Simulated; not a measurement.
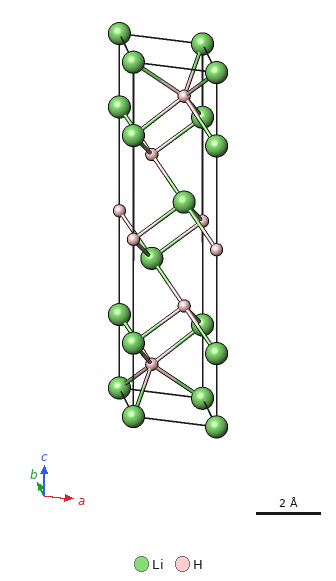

Phonons of a crystal of LiH (a generated structure), space group P-3m1 (No. 164), at the zone centre. The picture is a ball-and-stick view of the cell of the calculation, seen from a free direction.

Theory: DFT PBE, scalar-relativistic, plane waves, PAW.

Input
```yaml
crystal:
  lattice:
    - [2.8118599498, 0.0, 0.0]
    - [-1.4059299749, 2.4351421484, 0.0]
    - [0.0, 0.0, 11.8399742335]
  atoms:
    - { symbol: Li, position: [0.0, 0.0, 0.7929663847] }
    - { symbol: Li, position: [0.0, 0.0, 0.0] }
    - { symbol: Li, position: [0.0, 0.0, 0.2070336153] }
    - { symbol: Li, position: [0.3333333333, 0.6666666667, 0.4023024425] }
    - { symbol: Li, position: [0.6666666667, 0.3333333333, 0.5976975575] }
    - { symbol: H, position: [0.3333333333, 0.6666666667, 0.6954374662] }
    - { symbol: H, position: [0.6666666667, 0.3333333333, 0.8965786158] }
    - { symbol: H, position: [0.3333333333, 0.6666666667, 0.1034213842] }
    - { symbol: H, position: [0.6666666667, 0.3333333333, 0.3045625338] }
    - { symbol: H, position: [0.0, 0.0, 0.5] }
basis:
  ecutwfc: 420
kpoints:
  mp_grid: { grid: [12, 12, 2] }
hamiltonian:
  xc: pbe
scf:
  occupations: { method: fixed }
output:
  eigenvalues: true
phonons:
  method: dfpt
  dielectric: true
  rigid_motions: translations
  eigenvectors: true
  qmesh: [3, 3, 1]
  temperatures: { t_max: 1000, t_step: 100 }
  qpath:
    path:
      - [[0.0, 0.0, 0.0], [0.5, 0.0, 0.0], [0.33333333, 0.33333333, 0.0], [0.0, 0.0, 0.0], [0.0, 0.0, 0.5], [0.5, 0.0, 0.5], [0.33333333, 0.33333333, 0.5], [0.0, 0.0, 0.5]]
      - [[0.5, 0.0, 0.5], [0.5, 0.0, 0.0]]
      - [[0.33333333, 0.33333333, 0.5], [0.33333333, 0.33333333, 0.0]]
    npoints: 8
```

Run as
```bash
dft run input.yaml --threads 1 --pin off --max-ram 2048MiB --backend cpu --events-out ev --progress --plain --runs-dir out
```

Frequencies are those without the non-analytic (LO–TO) term.

### List the optical modes.

The calculation's cell holds 10 atoms, so there are 27 optical modes, in 18 levels. The optical modes span 5E_u + 4E_g + 5A₂u + 4A₁g. No level is unstable.

```csv
level,symmetry,frequency (cm⁻¹),activity
1,E_u,104,infrared-active
2,E_g,137,Raman-active
3,E_u,203,infrared-active
4,E_g,258,Raman-active
5,A₂u,310,infrared-active
6,A₁g,320,Raman-active
7,A₁g,503,Raman-active
8,A₂u,542,infrared-active
9,E_u,584,infrared-active
10,A₂u,597,infrared-active
11,E_g,640,Raman-active
12,E_u,655,infrared-active
13,E_g,729,Raman-active
14,E_u,765,infrared-active
15,A₁g,1058,Raman-active
16,A₂u,1078,infrared-active
17,A₂u,1088,infrared-active
18,A₁g,1096,Raman-active
```

The modes drawn as arrows (one member of each degenerate set), 6 of the levels:

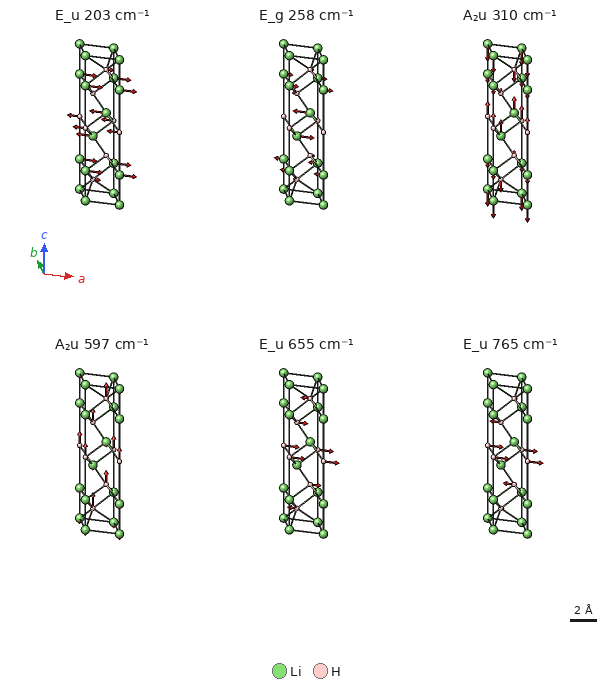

The PBE phonon run behind this needed 10 min on one thread of Arm Neoverse V1, with a peak memory of 0.82 GiB. The host was shared, and the program was a development build.
